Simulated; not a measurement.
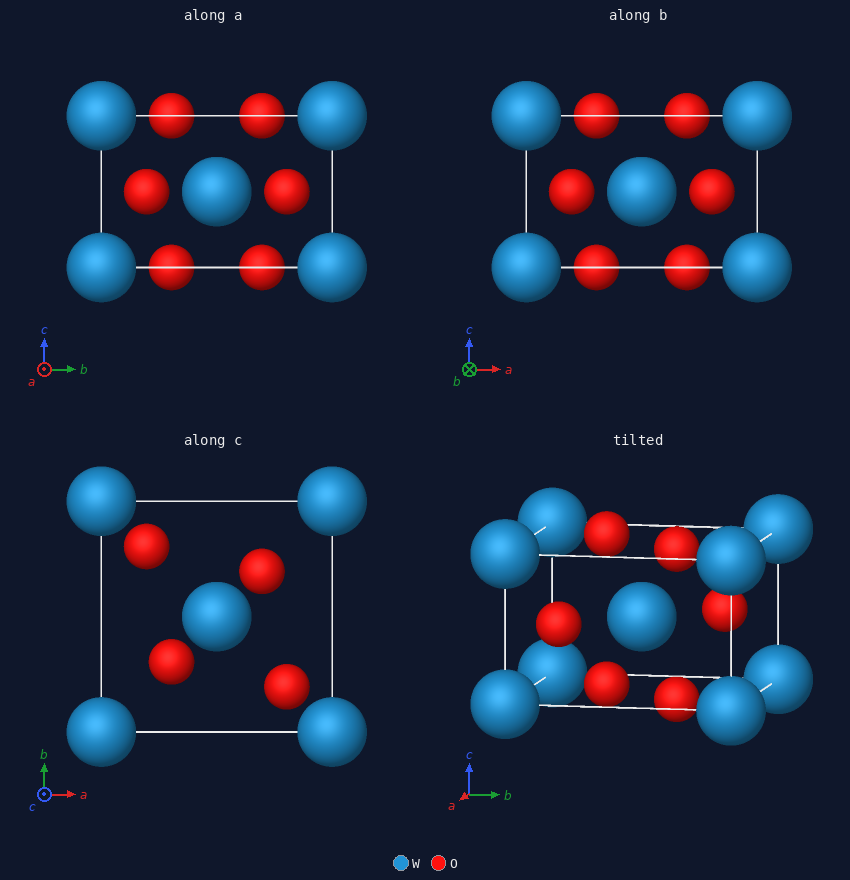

A spheres-only rendering, viewed along the a axis, along the b axis, along the c axis and slightly off an axis. The edges of the conventional unit cell are marked.

Lattice parameters: a = 4.7052 Å, b = 4.7052 Å, c = 3.0929 Å, α = 90.000°, β = 90.000°, γ = 90.000°.

Q: Put the structure into a CIF in P1 with every atom of the cell, with free fractional coordinates to two decimals.

A:
```cif
data_structure
_symmetry_space_group_name_H-M 'P 1'
_symmetry_Int_Tables_number 1
_cell_length_a 4.7052
_cell_length_b 4.7052
_cell_length_c 3.0929
_cell_angle_alpha 90.000
_cell_angle_beta 90.000
_cell_angle_gamma 90.000
_cell_volume 68.47
loop_
_atom_site_label
_atom_site_type_symbol
_atom_site_fract_x
_atom_site_fract_y
_atom_site_fract_z
_atom_site_occupancy
W1 W 0.00 0.00 0.00 1
W2 W 0.50 0.50 0.50 1
O1 O 0.30 0.30 0.00 1
O2 O 0.70 0.70 0.00 1
O3 O 0.80 0.20 0.50 1
O4 O 0.20 0.80 0.50 1
```

Shown is a generated cell, made by putting these elements into a known structure type (the compound may or may not exist in this form), as it stood before any relaxation. It went into a calculation with the program.

At this level of theory the cell isn't at rest (compressed, at 14 GPa), so its distances can differ from those at equilibrium, the more so the softer the solid.

Run time: the run behind this (6 atoms in its input) needed 1.7 min (wall time) on one thread (processor not recorded). The program was a development build.
